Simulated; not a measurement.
## Single-point calculation, with input and output: PtTe2

System: PtTe2 (P-3m1, 3 atoms in the cell).
Method: DFT, PBE, norm-conserving pseudopotentials, the program's default files, scalar-relativistic.

It belongs to a series of runs on one base structure; here: norm-conserving files.

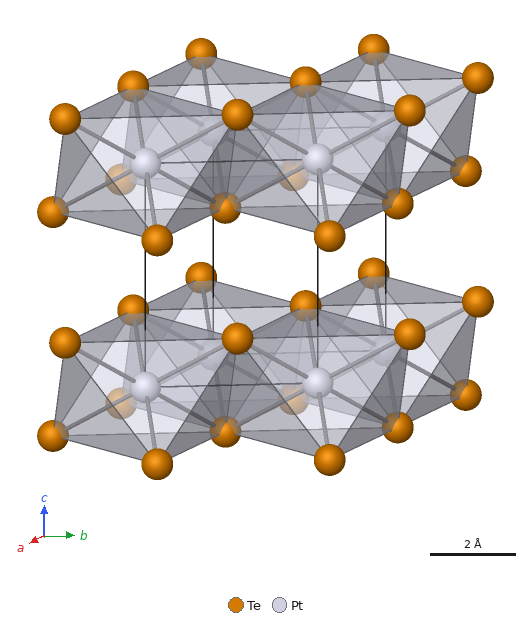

Fig. 1: The structure (polyhedral view of the cell of the calculation, seen slightly off an axis; polyhedra are completed across the faces of the cell).

**The input**
```yaml
crystal:
  lattice:
    - [4.0885153001, 0.0, 0.0]
    - [-2.0442576501, 3.5407581137, 0.0]
    - [0.0, 0.0, 5.3844666464]
  atoms:
    - { symbol: Te, position: [0.3333333333, 0.6666666667, 0.2532736247] }
    - { symbol: Te, position: [0.6666666667, 0.3333333333, 0.7467263753] }
    - { symbol: Pt, position: [0.0, 0.0, 0.0] }
kpoints:
  mp_grid: { grid: [10, 10, 7] }
scf:
  occupations: { method: fermi_dirac, width: 0.05 }
hamiltonian:
  xc: pbe
  pseudopotentials: { kind: nc }
output:
  forces: true
  stress: true
  eigenvalues: true
  efg: { contact_densities: true }
```

Launched with:
```bash
dft run input.yaml --threads 1 --pin off --max-ram 3072MiB --backend cpu --events-out ev --progress --plain --runs-dir out
```

**What the program printed**
```
Error: output.efg without hamiltonian.pseudopotentials.kind: paw|paw_fr|all_electron or hamiltonian.pseudopotentials.kind: all_electron — the all-electron EFG reconstruction needs the PAW one-centre densities; drop the efg request, or set kind: paw (paw_fr under spin-orbit coupling) (under a functional that reads the kinetic-energy density, kind: paw is refused in some combinations and carries risks of its own in the rest: see hamiltonian.xc for the refusals and hamiltonian.pseudopotentials.kind for the risks, both in the input reference; kind: paw is refused beside gw.static_remainder)
```

**What the run reported**

| quantity | value |
| --- | --- |
| outcome | refused by the program |
| space group (tolerance 0.01 Å) | P-3m1 (164) |
| hardware | 1 thread of AMD EPYC (Zen 5), 64 GiB of memory available, shared host |

**What went wrong**

The program refused the input: “output.efg without hamiltonian.pseudopotentials.kind: paw|paw_fr|all_electron or hamiltonian.pseudopotentials.kind: all_electron — the all-electron EFG reconstruction needs the PAW one-centre densities …”

Time and hardware: the run behind this (3 atoms in its input) lasted 0.03 s of wall time on one thread of AMD EPYC 9R45 (Zen 5). The machine was shared with other jobs. The program was a development build.
